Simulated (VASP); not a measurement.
Input file:

```
PREC     = Accurate       # precision mode
ENCUT    = 520            # plane-wave cutoff, eV
EDIFF    = 1E-6           # SCF threshold, eV
ISMEAR   = -1             # smearing method
SIGMA    = 0.02           # smearing width, eV
LREAL    = F              # projectors in reciprocal space
LASPH    = T              # aspherical terms in the spheres
NELM     = 100            # most SCF steps
ALGO     = Normal         # electronic algorithm
ISIF     = 2              # what is computed and relaxed
LWAVE    = F              # write WAVECAR
LCHARG   = T              # write CHGCAR
GGA      = PE             # functional
LELF     = T              # ELF
LVHAR    = T            
NBANDS   = 17             # bands
```

Launched as:

```sh
cat potpaw_PBE.64/Pb_d/POTCAR potpaw_PBE.64/S/POTCAR > POTCAR
mpirun -np 1 vasp_std > vasp.out
```

Below, planes, directions and counts refer to the conventional cell (a = 4.22 Å, b = 4.22 Å, c = 10.62 Å, α = 90.00°, β = 90.00°, γ = 120.00°).

Space group R-3m; a generated structure, not necessarily the stable one; changed on purpose from its base cell (shear 111 strain +2.7%).

Theory: Kohn-Sham DFT of a periodic cell, PBE, VASP PAW PBE potentials, recommended in VASP.

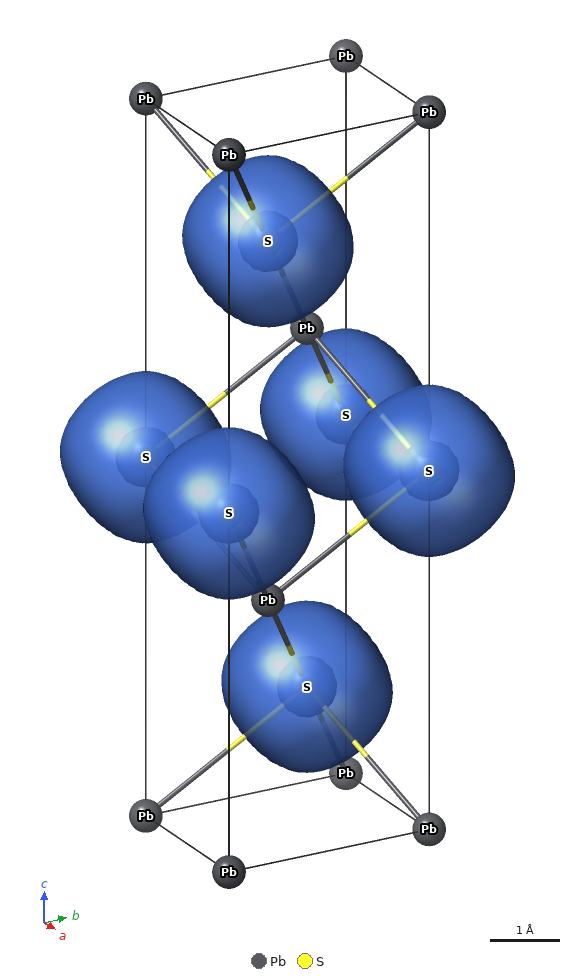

PbS. Isosurface of the ELF at 0.7 (blue), seen slightly off an axis. Core shells and regions of very low density are left out. Sticks mark near contacts.

### What do the ELF domains correspond to?

The surface consists of three regions wrapped around S (the valence shell of each), counted in one cell of 6 atoms. Regions shared between cells count once.

Values along some short contacts:
Pb–S (3.01 Å): the ELF peaks at about 0.85 in the valence shell of S, 0.8 Å from its nucleus, and drops to about 0.20 between the two atoms.

The PBE single point behind this (2 atoms in its input) took 26 s of wall time on one MPI rank of Intel Xeon 6975P-C (Granite Rapids). The host was shared, so the time is rough.
